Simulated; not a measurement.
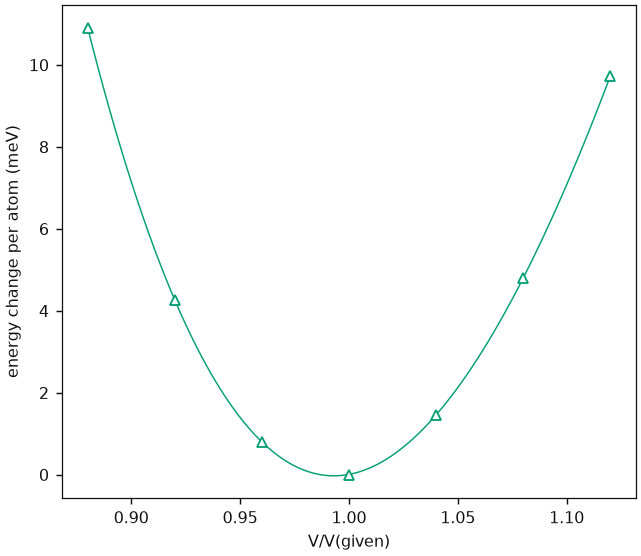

The picture above shows the energy change per atom against V/V(given) for Cs, space group Fm-3m (No. 225).

The given structure:
```yaml
crystal:
  lattice:
    - [0.00000, 3.80811, 3.80811]
    - [3.80811, 0.00000, 3.80811]
    - [3.80811, 3.80811, 0.00000]
  atoms:
    - { symbol: Cs, position: [0.00000, 0.00000, 0.00000] }
```

Method: plane-wave DFT, scalar-relativistic PAW made under PBE with cores redone for the functional, no dispersion; the given relaxed cell is scaled uniformly, energy at zero smearing counts from the unscaled cell, pressure at the given Fermi-Dirac smearing is positive in compression. Level: PBEsol, no spin polarisation.

```csv
setting,value
wave cutoff,420 eV
smearing width,0.1 eV
k mesh,8×8×8
```

V(given) is 110.45 Å³/atom.

Question: What equilibrium volume and bulk modulus follow from the curve?

Answer: A third-order Birch–Murnaghan fit gives V0 = 109.68 Å³/atom, B0 = 2.08 GPa and B′ = 3.3.

Timing: 7 timed runs behind this (PBEsol equation of state) took 0.54 to 0.94 s of wall time each (median 0.77 s), on 2 threads of Intel Xeon 6975P-C (Granite Rapids). The hosts were shared, so the times are rough. The program was a development build.
